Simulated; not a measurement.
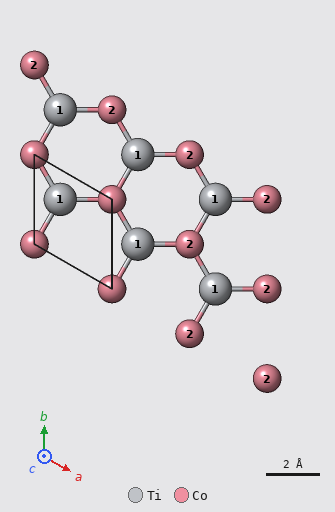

This is the input geometry for a relaxation of a crystal of TiCo (a generated structure, set up in P-6m2) (coarse preliminary run). The picture is a ball-and-stick view of the cell of the calculation, repeated 3 × 2 × 1 with one cell outlined, seen along the c axis.

The calculation used DFT PBE, scalar-relativistic, plane waves, PAW.

Input file:
```yaml
crystal:
  lattice:
    - [3.41950326, 0.0, 0.0]
    - [-1.70975163, 2.9613767, 0.0]
    - [0.0, 0.0, 2.57828039]
  atoms:
    - { symbol: Ti, position: [0.33333333, 0.66666667, 0.5] }
    - { symbol: Co, position: [0.0, 0.0, 0.5], spin: 3.0 }
basis:
  ecutwfc: 420
kpoints:
  mp_grid: { grid: [6, 6, 6] }
hamiltonian:
  xc: pbe
scf:
  occupations: { method: gaussian, width: 0.1 }
  lower_state_search: "off"
output:
  forces: true
  stress: true
  eigenvalues: true
  populations: true
magnetization:
  spin_polarized: true
relax:
  adjacent_minimum: "off"
  f_tol: 0.04
  max_steps: 70
  cell: { stress_tol: 0.4 }
```

Run as
```bash
dft run input.yaml --threads 1 --pin off --max-ram 2560MiB --backend cpu --events-out ev --progress --plain --runs-dir out
```

Where does the relaxation end?

Answer. The energy falls by 1.355 eV per cell of the calculation in 6 accepted moves (8 points after the start). All forces vanish by symmetry, so only the cell relaxes. Pressure: 47.16 GPa at the start and 0.15 GPa at the end. The SCF was repeated twice at an unchanged geometry on a basis and grid sized afresh for the cell, which shifted the energy by 60.5 meV per cell of the calculation at most. The atoms keep their places relative to the cell (all moves are under 0.005 Å). The volume changes by +27.4 %, with a = b 3.420 → 3.910 Å (+14.4 %), c 2.578 → 2.511 Å (−2.6 %). Among the contacts that change: Ti1–Co2 1.974 → 2.258 Å, Co2–Co2 2.578 → 2.511 Å, Ti1–Ti1 2.578 → 2.511 Å. The space group stays P-6m2 (No. 187). The program noted that the starting moments weren't kept.

History of the run:

```csv
step,"E − E(0), meV/atom","pressure, GPa","volume, Å³/atom",note
0,0.00,47.16,13.054,
1,-418.50,22.59,14.351,
2,-610.23,6.87,15.528,
3,-636.08,-2.61,16.381,
4,-639.40,0.00,16.125,
5,-669.67,3.51,16.125,"same geometry, new basis"
6,-676.30,1.14,16.473,
7,-677.06,0.16,16.628,
8,-677.30,0.15,16.628,"same geometry, new basis"
```

Final geometry:

```
Ti Co
1.0
     3.91045    0.00000    0.00000
    -1.95522    3.38655    0.00000
     0.00000    0.00000    2.51123
Ti Co
1 1
Direct
  0.33333 0.66667 0.50000
  0.00000 0.00000 0.50000
```

After the run, drawn alike:

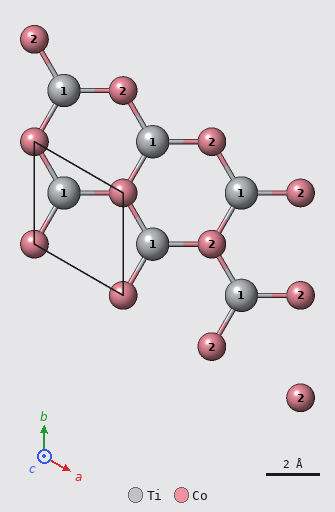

Limits of the set-up: the k-point mesh may be coarse for a cell with partly filled bands.

Time and hardware: the PBE cell relaxation behind this (2 atoms in its input) took 50 s on one thread of Arm Neoverse V2, with a peak memory of 0.33 GiB. The host was shared with other jobs. The program was a development build.
